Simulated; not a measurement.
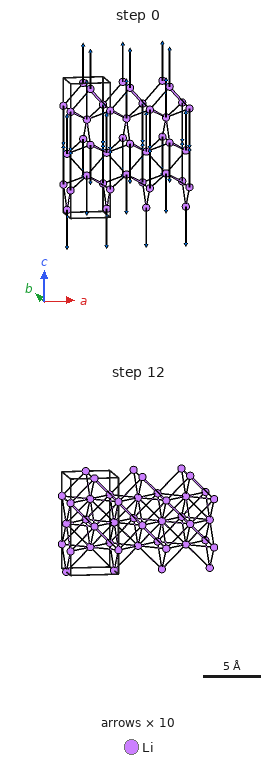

The structure of a crystal of Li (a generated structure, set up in I4_1/amd) before (top) and after (bottom) a relaxation, at one scale. The blue arrows give the displacements (the part carried along by the change of the cell is left out), magnified 10 times.

Style: ball-and-stick. Shown: the conventional cell (2 times the calculation's cell), repeated 3 × 1 × 1 with one cell outlined, slightly off an axis. Lengths and directions refer to the drawn axes.

Computed with an electronic-structure code, DFT PBE, scalar-relativistic, plane waves, PAW. Set-up: plane-wave cutoff 420 eV; k-point mesh 18 × 18 × 18; occupations gaussian; smearing width 0.1 eV; no spin polarisation; cell and atoms relaxed; force threshold 0.01 eV/Å; at most 80 steps.

Q: Summarise the run.

A: The largest moves relative to the cell, 0.36 Å, are those of Li atoms. The drawn cell changes as follows: a = b 3.576 → 4.319 Å (+20.8 %), c 12.102 → 8.665 Å (−28.4 %); the volume changes by +4.4 %. Near-neighbour distances that change, for instance: Li–Li 4.420 → 3.060 Å, Li–Li 3.515 → 3.059 Å, Li–Li 2.690 → 3.058 Å, Li–Li 2.726 → 3.054 Å. New near contacts form: Li–Li (4.42 → 3.06 Å). Among the angles between lasting bonds that change: Li–Li–Li 136.2° → 180.0°, Li–Li–Li 80.9° → 60.1°, Li–Li–Li 135.6° → 120.0°. The space group (tolerance 0.01 Å) goes from I4_1/amd (No. 141) to Fm-3m (No. 225). After 10 accepted moves (12 points after the start) the energy has fallen by 129 meV per atom. Largest force component: 0.027 eV/Å at the start, 0.00059 eV/Å at the end. The pressure goes from 1.28 to 0.00 GPa. The SCF was repeated twice at an unchanged geometry on a basis and grid sized afresh for the cell, which shifted the energy by 1.0 meV per atom at most. Cost: 5.5 min on 1 thread of Intel(R) Xeon(R) Processor @ 2.70GHz, on a shared host, peak memory 0.72 GiB.
